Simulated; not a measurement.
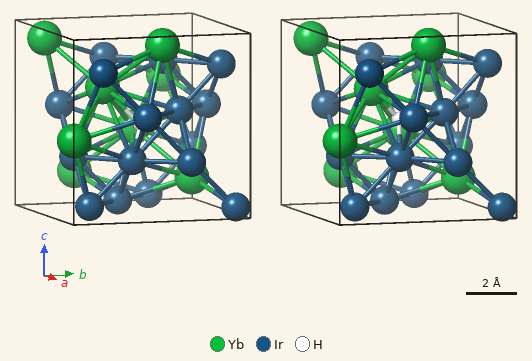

Two geometries of a defect cell of composition Yb8HIr16, drawn at one scale. One is the start of a relaxation, the other its converged end. The picture is a ball-and-stick view of the cell of the calculation (origin shifted), seen slightly off an axis.

Theory: DFT PBE, scalar-relativistic, plane waves, PAW. (plane-wave cutoff 420 eV; k-point mesh 3 × 3 × 3; occupations gaussian; smearing width 0.05 eV; no spin polarisation; atoms relaxed in a fixed cell; force threshold 0.03 eV/Å; at most 40 steps)

Which one is relaxed?

Answer. The left one is the relaxed one. Atoms near the defect were shaken at random by about 0.05 Å in each direction, so part of the fall in energy undoes that. The largest move is that of the H atom, 0.42 Å roughly along [1 1 −1]. Largest moves by element: H 0.42 Å, Ir 0.17 Å, Yb 0.16 Å. The cell stays as it was. Among the contacts that change: H–Yb 1.848 → 2.248 Å, Ir–Ir 2.576 → 2.822 Å, Ir–Yb 3.055 → 3.297 Å, H–Ir 1.952 → 1.730 Å. Bond angles that change, for instance: Yb–H–Yb 125.4° → 99.5°, Ir–H–Ir 86.1° → 109.3°, Yb–H–Ir 107.9° → 115.0°. The energy falls by 0.858 eV per cell of the calculation in 5 accepted moves (6 points after the start). The largest force component goes from 1.5 to 0.022 eV/Å. 1 step only repeated the SCF at the same geometry. Cost: 9.5 min on 8 threads of Arm Neoverse V1 (shared host), peak memory 5.1 GiB.

Limits of the set-up: the periodic images lie only 7.6 Å apart, so the values are limited by the cell's size; 4f states are treated without a Hubbard U.
